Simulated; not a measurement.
Input of the run:

```
crystal:
  lattice:
    - [3.95934393, 0.0, 0.0]
    - [0.0, 3.95934393, 0.0]
    - [0.0, 0.0, 3.95934393]
  atoms:
    - { symbol: V, position: [0.0, 0.0, 0.0], spin: 1.0 }
    - { symbol: O, position: [0.5, 0.0, 0.0] }
    - { symbol: O, position: [0.0, 0.5, 0.0] }
    - { symbol: O, position: [0.0, 0.0, 0.5] }
    - { symbol: Pb, position: [0.5, 0.5, 0.5] }
  symmetry: { detect: false, time_reversal: true }
kpoints:
  mp_grid: { grid: [6, 6, 6], shift: [0, 0, 0] }
  band_path:
    path:
      - [0.0, 0.0, 0.0]
      - [0.0, 0.5, 0.0]
      - [0.5, 0.5, 0.0]
      - [0.0, 0.0, 0.0]
      - [0.5, 0.5, 0.5]
      - [0.0, 0.5, 0.0]
      - [0.5, 0.5, 0.5]
      - [0.5, 0.5, 0.0]
    npoints: 8
magnetization:
  spin_polarized: true
scf:
  occupations: { method: fermi_dirac }
  lower_state_search: "off"
  max_iter: 200
hamiltonian:
  pseudopotentials: { kind: paw }
  xc: pbe
  hubbard:
    projectors: all-electron-ortho-atomic
    sites: [{ species: V, l: d, u_eff: 3.02 }]
basis:
  ecutwfc: 420
  fft_grid_basis: typed
output:
  forces: true
  stress: true
  eigenvalues: true
  bader: true
  populations: true
  elf: true
  write_potential: true
  volumetric_format: npy
  dos:
    e_range: [-12, 8]
    de: 0.05
    projected: { site_lists: { O: [O], Pb: [Pb], V: [V] } }
checkpoint:
  read: saved_state
```

How will the V d shell be filled?

Counting eigenvalues over 0.6 as filled, V has 1 filled d state (d¹), 1 up and 0 down; the eigenvalues sum to 3.2. The small eigenvalues come from mixing with neighbours' orbitals.

The structure was built from a prototype or by substitution, so it need not be a known phase. Spin-orbit coupling is left out, which matters for Pb.

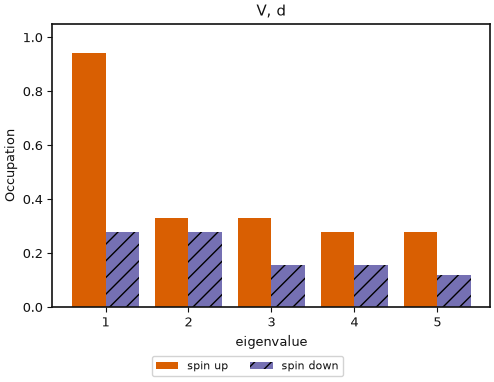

Eigenvalues of the local occupation matrix of the d shell (Löwdin-orthogonalised atomic projectors).

Simulated data, not a measurement (program: the program).

Time and hardware: the run behind this (5 atoms in its input) took 3.1 min of wall time on one thread (processor not recorded). The program was a development build.
